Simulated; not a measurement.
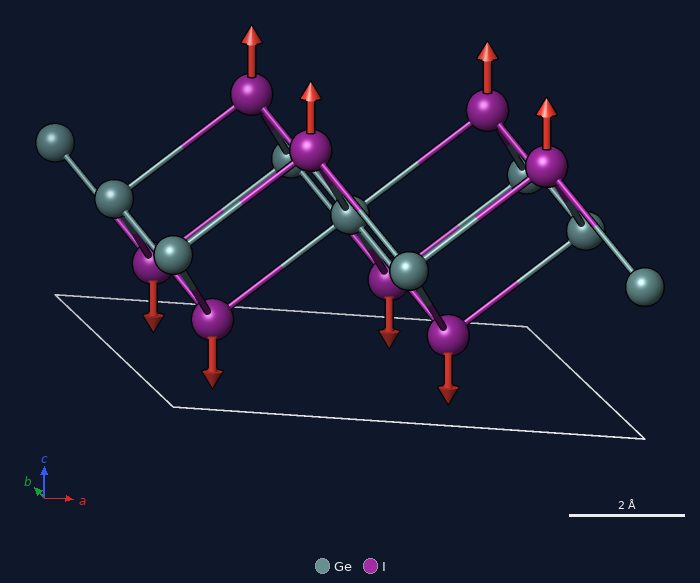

Normal modes of a free-standing layer of GeI₂ (a generated structure), space group P-3m1 (No. 164), at the zone centre. The optical levels lie at 62 (×2), 79 (×2), 93, 176 cm⁻¹. One mode is drawn. The red arrows are the displacements of the atoms (eigenvector over the root of the mass), of arbitrary overall length and sign. Style: ball-and-stick. Shown: the 2 × 2 repeat of the cell, outlined in the plane, without the vacuum, slightly off an axis.

Computed with DFT PBE, scalar-relativistic, plane waves, PAW. Settings: plane-wave cutoff 420 eV; k-point mesh 6 × 6 × 1; occupations fixed; no spin polarisation.

Frequencies are those without the non-analytic (LO–TO) term.

### To which level does it belong?

The level at 93 cm⁻¹. This is the A₁g mode, optical level 3 of 4, counted from below, Raman-active by symmetry. The Ge atoms stay at rest; all motion is along c of the drawn cell; atoms of one kind move against one another, with no net shift of their sublattice.

Cost: the PBE phonon run behind this took 11 min of wall time on one thread of Arm Neoverse V2, with a peak memory of 1.4 GiB. Command: `dft run input.yaml --threads 1 --pin off --max-ram 3072MiB --backend cpu --events-out ev --progress --plain --runs-dir out`. The host was shared, and the program was a development build.
